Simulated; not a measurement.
## What a change does: single-point calculation on TiO$_{2}$

System: TiO$_{2}$ (P4₂/mnm, 6 atoms in the cell).
Method of run 1: DFT, PBEsol, all-electron PAW with datasets made for the crystal, scalar-relativistic, no spin polarisation.

Text and figures count atoms from 1; the logs count them from 0 in places.

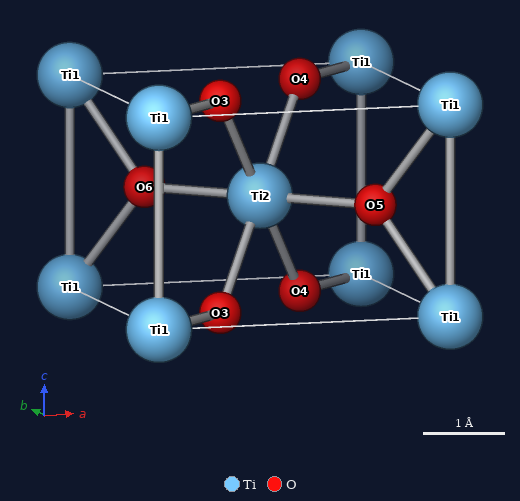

**Figure 1.** The structure as given in the input (ball-and-stick view of the cell of the calculation, seen slightly off an axis; atoms are numbered from 1 in the order of the input). An atom can appear more than once, as a periodic image.

**The input, run 1**
```yaml
crystal:
  lattice:
    - [3.7937547853, 0.0, 0.0]
    - [0.0, 3.7937547853, 0.0]
    - [0.0, 0.0, 2.6685456195]
  atoms:
    - { symbol: Ti, position: [0.0, 0.0, 0.0] }
    - { symbol: Ti, position: [0.5, 0.5, 0.5] }
    - { symbol: O, position: [0.3035702815, 0.3035702815, 0.0] }
    - { symbol: O, position: [0.6964297185, 0.6964297185, 0.0] }
    - { symbol: O, position: [0.8035702815, 0.1964297185, 0.5] }
    - { symbol: O, position: [0.1964297185, 0.8035702815, 0.5] }
kpoints:
  mp_grid: { grid: [8, 8, 11] }
scf:
  occupations: { method: fermi_dirac, width: 0.05 }
hamiltonian:
  xc: pbesol
  pseudopotentials: { kind: all_electron, datasets: crystal }
output:
  forces: true
  stress: true
  eigenvalues: true
```

Command:
```bash
dft run input.yaml --threads 2 --pin off --max-ram 5120MiB --backend cpu --events-out ev --progress --plain --runs-dir out
```

Hardware: 2 threads of AMD EPYC (Zen 3), 189 GiB of memory available, shared host.

**Output, shortened to warnings, some set-up lines, iterations and results (run 1)**
```
Basis set: ecut = 700 eV, 1583 PW (Γ), exchange–correlation on 72×72×48 points (8 copies of the dense FFT grid, shifted against one another)
Symmetry: 16 space group operations
k-points: 90 of 704
Initial density: superposition of atomic densities (neutral atoms: chi_scale 0, normalization atom)
[...]
SCF iter   1: F=—  HF=-54585.028613 eV  |F-HF|=—  |Δ(HF+E_count)|=         —  Δρ=3.38e-1  dr2=3.17e1  ethr=6.54e-2  ⟨swp⟩=2.0  Hψ=13398  notcnv=0
SCF iter   2: F=—  HF=-54579.024069 eV  |F-HF|=—  |Δ(HF+E_count)|=    6.00e0  Δρ=2.37e-1  dr2=1.48e1  ethr=6.54e-2  ⟨swp⟩=3.9  Hψ=7532  notcnv=0
SCF iter   3: F=—  HF=-54576.249494 eV  |F-HF|=—  |Δ(HF+E_count)|=    2.77e0  Δρ=5.26e-2  dr2=8.44e-1  ethr=1.74e-3  ⟨swp⟩=2.0  Hψ=12377  notcnv=0
SCF iter   4: F=—  HF=-54576.076957 eV  |F-HF|=—  |Δ(HF+E_count)|=   1.73e-1  Δρ=1.44e-2  dr2=3.34e-2  ethr=1.74e-3  ⟨swp⟩=3.0  Hψ=6896  notcnv=0
SCF iter   5: F=—  HF=-54576.076008 eV  |F-HF|=—  |Δ(HF+E_count)|=   9.49e-4  Δρ=5.70e-3  dr2=9.38e-3  ethr=6.95e-5  ⟨swp⟩=2.0  Hψ=6185  notcnv=0
SCF iter   6: F=—  HF=-54576.075280 eV  |F-HF|=—  |Δ(HF+E_count)|=   7.28e-4  Δρ=1.06e-3  dr2=3.23e-4  ethr=1.95e-5  ⟨swp⟩=3.9  Hψ=6417  notcnv=0
SCF iter   7: F=—  HF=-54576.075220 eV  |F-HF|=—  |Δ(HF+E_count)|=   6.00e-5  Δρ=4.37e-4  dr2=5.78e-5  ethr=6.72e-7  ⟨swp⟩=2.5  Hψ=5790  notcnv=0
SCF iter   8: F=—  HF=-54576.075189 eV  |F-HF|=—  |Δ(HF+E_count)|=   3.14e-5  Δρ=5.02e-5  dr2=3.71e-7  ethr=1.20e-7  ⟨swp⟩=3.6  Hψ=6024  notcnv=0
SCF iter   9: F=—  HF=-54576.075188 eV  |F-HF|=—  |Δ(HF+E_count)|=   1.07e-7  Δρ=2.80e-5  dr2=2.71e-7  ethr=7.73e-10  ⟨swp⟩=4.0  Hψ=6715  notcnv=0
SCF iter  10: F=-54576.075188 eV  HF=-54576.075188 eV  |F-HF|=8.24e-8  |Δ(HF+E_count)|=   5.75e-8  Δρ=1.67e-5  dr2=9.62e-8  ethr=5.65e-10  ⟨swp⟩=2.0  Hψ=4860  notcnv=0
SCF 1 converged in 10 iterations: F = -54576.075194 eV  dr2 = 9.62e-8
  Residual-converged pass: ⟨swp⟩=4.0  Hψ=7321  notcnv=0  max |occ|·‖R‖ = 6.5e-6 eV (tolerance 6.7e-6 eV)  dr2=8.32e-8  dr2_onsite=2.73e-8  max |Δocc| = 3.5e-17
SCF converged after 10 iterations
Free energy (F): -54576.075194 eV
Harris-Foulkes:  -54576.075194 eV  (|F-HF|=8.24e-8)
Internal energy: -54576.075194 eV  (E = F + TS)
E sigma→0 (E₀):  -54576.075194 eV
Past the cutoff: the bands carry plane waves up to 1.75 times it, of which those up to 1.5 times it add -0.000088 eV an atom, each by itself; the spheres take 0.000078 eV an atom off the energy for waves past 1.75 times it
By the cutoff:   a pressure is off by up to 0.006 GPa (1.2 times the spheres' own share and the shells' term, over an atom's volume, and 0.004 GPa: a bound that held against runs at twice the plane waves)
Past the cutoffs: a stress includes 0.0018 GPa for waves and charges beyond them, in addition to the slope of what the spheres take
In the spheres:  the bands' charges fall short by 2.6e-7 e at most (sound up to 1e-3)
Fermi energy:    20.097786 eV
--- Per-component energies (eV) ---
  E_band       = 40.180883
  E_kinetic    = 1900.866007
  E_local      = -2304.103022  (includes V_loc(G=0)·N_el)
  E_nonlocal   = -220.497331
  E_hartree    = 962.375328
  E_xc         = -683.363999
  E_vxc        = -894.535678  (∫ρ·V_xc dr)
  E_paw        = -54101.956031  (= ΣΔE_a)
  E_vpaw       = -4501.761537  (= ΣTr[D̂ρ^β])
  E_ewald      = -4264.851494
  E_smearing   = -0.000000  (= −TS)
  E_closure    = 4135.455348  (closes the sum)
  Σ components = -54576.075194   (vs F -54576.075194, Δ=0.00e0)
  The terms above E_closure are by the made datasets' own strengths, without shells solved beside the bands.
--- Forces (eV/Å), atoms counted from 1 ---
  atom   1  Ti     0.00000000    -0.00000000     0.00000000
  atom   2  Ti     0.00000000     0.00000000     0.00000000
  atom   3  O     -0.00720816    -0.00720816     0.00000000
  atom   4  O      0.00720816     0.00720816     0.00000000
  atom   5  O     -0.00720816     0.00720816     0.00000000
  atom   6  O      0.00720816    -0.00720816     0.00000000
  max |Σ_I F_I| component: 3.47e-18 eV/Å
--- Stress (GPa, compression-positive) ---
      299.328336       0.000000       0.000000
        0.000000     299.328336       0.000000
        0.000000       0.000000     299.652268
  P = ⅓ Tr σ = 299.4363 GPa (2994.363 kbar)
```

The input of run 2 differs as follows (lines with − go, lines with + come):
```diff
-  pseudopotentials: { kind: all_electron, datasets: crystal }
+  pseudopotentials: { kind: paw, level: accurate }
+  write_density: true
+  write_potential: true
+  elf: true
+  volumetric_format: npy
```

Predict how the results change.

The total energies belong to different models, so their difference says nothing on which is more stable or more accurate. The pressure goes from 299.44 to 299.65 GPa. The SCF takes 8 iterations against 10. The plane waves at Γ go from 1583 to 2425. On the same kind of shared host run 2 took about 0.52 times as long. The two runs start from different initial densities, which also moves the count.

**Output, shortened to warnings, some set-up lines, iterations and results (run 2)**
```
Warning: O: the frozen core of the record relaxes in the run; the density that this induces, of no net charge, counts in the energy, the forces and the stress and is in none of the fields that output.write_density writes, but for the moments of the core's response to a field; where the core is relaxed in the converged state, core_induced_density.tsv beside their files holds, by atom and radius, …
Basis set: ecut = 910 eV, 2425 PW (Γ), exchange–correlation on 80×80×54 points (8 copies of the dense FFT grid, shifted against one another)
Symmetry: 16 space group operations
k-points: 90 of 704
Initial density: superposition of atomic densities (chi_scale 0.1, normalization cell, long waves kept (reshape's long-wave potential 0.00 eV rms))
[...]
SCF iter   1: F=—  HF=-7188.979586 eV  |F-HF|=—  |Δ(HF+E_count)|=         —  Δρ=2.19e-1  dr2=1.35e1  ethr=3.10e-3  ⟨swp⟩=6.0  Hψ=10265  notcnv=0
SCF iter   2: F=—  HF=-7186.483192 eV  |F-HF|=—  |Δ(HF+E_count)|=    2.50e0  Δρ=1.58e-1  dr2=6.43e0  ethr=3.10e-3  ⟨swp⟩=3.8  Hψ=7174  notcnv=0  defer=140
SCF iter   3: F=—  HF=-7185.072685 eV  |F-HF|=—  |Δ(HF+E_count)|=    1.41e0  Δρ=3.31e-2  dr2=1.45e-1  ethr=3.10e-3  ⟨swp⟩=3.2  Hψ=5900  notcnv=0  defer=110
SCF iter   4: F=—  HF=-7185.058472 eV  |F-HF|=—  |Δ(HF+E_count)|=   1.42e-2  Δρ=1.09e-2  dr2=1.63e-2  ethr=3.02e-4  ⟨swp⟩=2.7  Hψ=4607  notcnv=0  defer=110
SCF iter   5: F=—  HF=-7185.057207 eV  |F-HF|=—  |Δ(HF+E_count)|=   1.26e-3  Δρ=9.41e-4  dr2=1.15e-4  ethr=3.41e-5  ⟨swp⟩=2.1  Hψ=4279  notcnv=0  defer=110
SCF iter   6: F=—  HF=-7185.057265 eV  |F-HF|=—  |Δ(HF+E_count)|=   5.80e-5  Δρ=1.74e-4  dr2=3.80e-6  ethr=2.40e-7  ⟨swp⟩=2.1  Hψ=4546  notcnv=0  defer=110
SCF iter   7: F=—  HF=-7185.057262 eV  |F-HF|=—  |Δ(HF+E_count)|=   2.78e-6  Δρ=4.44e-5  dr2=7.15e-7  ethr=7.93e-9  ⟨swp⟩=2.0  Hψ=4409  notcnv=0  defer=110
SCF iter   8: F=-7185.057262 eV  HF=-7185.057262 eV  |F-HF|=3.13e-8  |Δ(HF+E_count)|=   1.76e-7  Δρ=9.78e-6  dr2=3.52e-8  ethr=2.08e-10  ⟨swp⟩=12.5  Hψ=20869  notcnv=0
SCF 1 converged in 8 iterations: F = -7185.057262 eV  dr2 = 3.52e-8
SCF converged after 8 iterations
Free energy (F): -7185.057262 eV
Harris-Foulkes:  -7185.057262 eV  (|F-HF|=3.13e-8)
Internal energy: -7185.057262 eV  (E = F + TS)
E sigma→0 (E₀):  -7185.057262 eV
Fermi energy:    19.532195 eV
--- Per-component energies (eV) ---
  E_band       = 13.106728
  E_kinetic    = 2107.270043
  E_local      = -3525.019332  (includes V_loc(G=0)·N_el)
  E_nonlocal   = 767.823871
  E_hartree    = 937.434015
  E_xc         = -757.556888
  E_vxc        = -950.466721  (∫ρ·V_xc dr)
  E_paw        = -2450.576456  (= ΣΔE_a, less E_core_relax)
  E_vpaw       = -261.372753  (= ΣTr[D̂ρ^β], less what the cores' own moments, if any, meet on the grid)
  E_core_relax = -0.001285  (the energy of the cores' relaxation)
  E_aug_tail   = 0.000254  (compensation charges beyond the density's cutoff)
  E_ewald      = -4264.851494
  E_core_change = 0.420009  (= ΣΔE_core)
  E_smearing   = -0.000000  (= −TS)
  E_closure    = 0.000000  (closes the sum)
  Σ components = -7185.057262   (vs F -7185.057262, Δ=0.00e0)
--- Forces (eV/Å), atoms counted from 1 ---
  atom   1  Ti     0.00000000    -0.00000000     0.00000000
  atom   2  Ti     0.00000000     0.00000000     0.00000000
  atom   3  O     -0.00649774    -0.00649774     0.00000000
  atom   4  O      0.00649774     0.00649774     0.00000000
  atom   5  O     -0.00649774     0.00649774     0.00000000
  atom   6  O      0.00649774    -0.00649774     0.00000000
  max |Σ_I F_I| component: 2.08e-17 eV/Å
--- Stress (GPa, compression-positive) ---
      299.531810       0.000000       0.000000
        0.000000     299.531810       0.000000
        0.000000       0.000000     299.873807
  P = ⅓ Tr σ = 299.6458 GPa (2996.458 kbar)
```

**The two runs side by side**

| quantity | run 1 | run 2 |
| --- | --- | --- |
| outcome | converged | converged |
| free energy per atom (eV) | −9096.0125 | −1197.5095 |
| gap on the mesh (eV) | 2.67 | 2.67 |
| pressure (GPa) | 299.44 | 299.65 |
| largest force (eV/Å) | 0.010 | 0.009 |
| SCF iterations | 10 | 8 |
| irreducible k-points | 90 | 90 |
| plane waves at Γ | 1583 | 2425 |
| wall time (shared host) | 52 s | 27 s |

For run 1: The cell is under a pressure of 299 GPa at this level, so it is not at its volume of zero pressure. For run 2: The cell is under a pressure of 300 GPa at this level, so it is not at its volume of zero pressure.
